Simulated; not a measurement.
Ti3Pb2O2

Input file:

```
crystal:
  lattice:
    - [3.1763894378, 0.0, 0.0]
    - [-1.5881947189, 2.7508339454, 0.0]
    - [0.0, 0.0, 13.452738394]
  atoms:
    - { symbol: Ti, position: [0.0, 0.0, 0.0] }
    - { symbol: Ti, position: [0.6666666667, 0.3333333333, 0.1703254823] }
    - { symbol: Ti, position: [0.3333333333, 0.6666666667, 0.8296745177] }
    - { symbol: Pb, position: [0.6666666667, 0.3333333333, 0.639161539] }
    - { symbol: Pb, position: [0.3333333333, 0.6666666667, 0.360838461] }
    - { symbol: O, position: [0.6666666667, 0.3333333333, 0.915896352] }
    - { symbol: O, position: [0.3333333333, 0.6666666667, 0.084103648] }
basis:
  ecutwfc: 420
kpoints:
  mp_grid: { grid: [12, 12, 4] }
  band_path:
    path:
      - [[0.0, 0.0, 0.0], [0.5, 0.0, 0.0], [0.33333333, 0.33333333, 0.0], [0.0, 0.0, 0.0], [0.0, 0.0, 0.5], [0.5, 0.0, 0.5], [0.33333333, 0.33333333, 0.5], [0.0, 0.0, 0.5]]
      - [[0.5, 0.0, 0.5], [0.5, 0.0, 0.0]]
      - [[0.33333333, 0.33333333, 0.5], [0.33333333, 0.33333333, 0.0]]
    npoints: 10
hamiltonian:
  xc: pbe
scf:
  occupations: { method: gaussian, width: 0.1 }
output:
  forces: true
  stress: true
  eigenvalues: true
  populations: true
  dos: { projected: true, de: 0.02 }
  bader: false
  write_density: true
  write_potential: true
  elf: true
  volumetric_format: npy
magnetization:
  noncollinear: true
  spin_orbit: true
```

Launched as:

```sh
dft run input.yaml --threads 1 --pin off --max-ram 2560MiB --backend cpu --events-out ev --progress --plain --runs-dir out
```

Below, planes, directions and counts refer to the conventional cell (a = 3.18 Å, b = 3.18 Å, c = 13.45 Å, α = 90.00°, β = 90.00°, γ = 120.00°).

Space group P-3m1; a generated structure, not necessarily the stable one.

All numbers below come from DFT PBE, spin-orbit coupling, plane waves, PAW.

In a PAW calculation such maps are meaningful between the atoms, not at the nuclei.

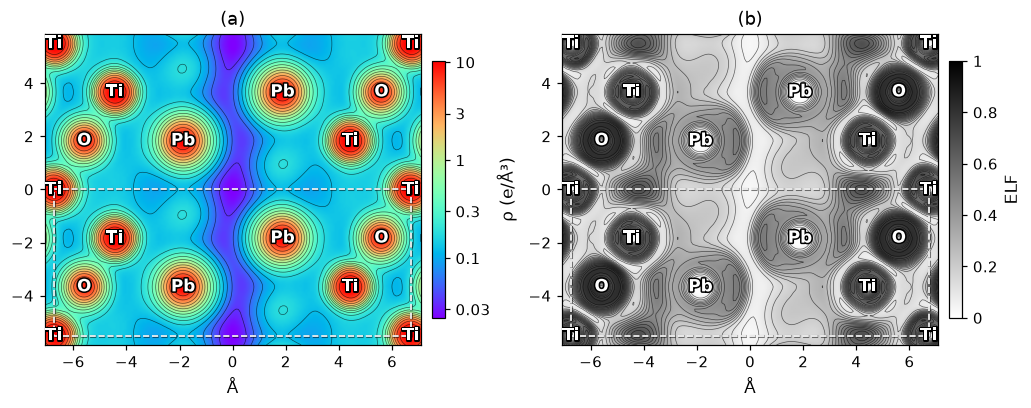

Figure 1. (a) valence charge density (pseudo); (b) electron localisation function on the (110) plane of the conventional cell.

**Read the bonding off the picture.**

- The section cuts through Ti, Pb and O sites.
- Ti–O (2.15 Å): ρ at the midpoint is about 0.4 e/Å³; the ELF peaks at about 0.80 in the valence shell of O, 0.6 Å from its nucleus, and is about 0.10 at the midpoint (no localised pair shows between them).
- Ti–Ti (2.93 Å): the density is about 0.17 e/Å³ at the midpoint; the ELF is about 0.15 at the midpoint; no localised pair shows between them.
- Ti–Pb (3.15 Å): ρ at the midpoint is about 0.18 e/Å³; the ELF is about 0.35 at the midpoint.
- Between the atoms the lowest density in this plane is 0.02 e/Å³.
- The features right at Ti lie inside the PAW spheres, where the map follows smoothed inner orbitals and isn't to be read closely.

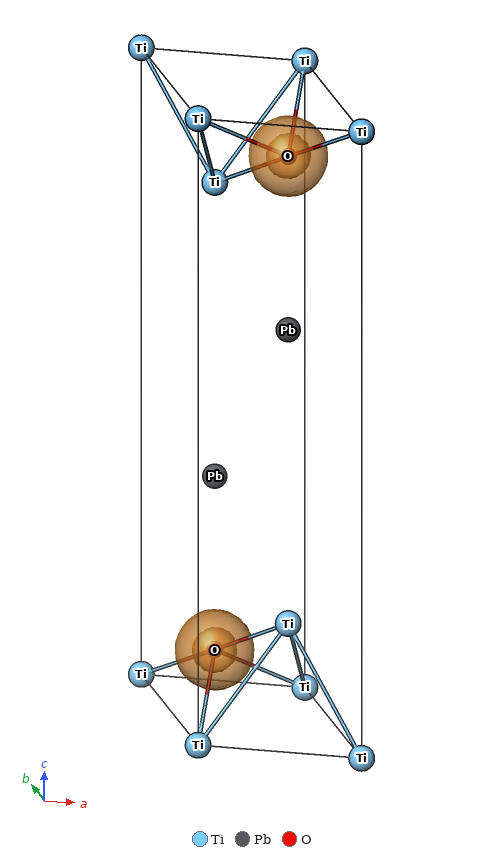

Figure 2. Isosurface of the electron localisation function at 0.75 (orange), seen at an oblique angle. Core shells and regions of very low density are left out. Sticks mark near contacts.

**Identify the bonds, lone pairs and shells in this picture.**

At this value the surface marks out two regions wrapped around O (the valence shell of each), counted in one cell of 7 atoms. Any copies at cell faces, edges or corners count once.

**Metal or insulator at this level of theory?**

It has no gap at the Fermi level in this calculation; for some compounds with open d or f shells that is a failure of the functional, or of the magnetic order tried, and not a property.

The PBE single point with spin-orbit coupling behind this (7 atoms in its input) needed 2.7 min of wall time on one thread of AMD EPYC 9R45 (Zen 5), with a peak memory of 1.7 GiB. The host was shared, so the time is rough. The program was a development build.
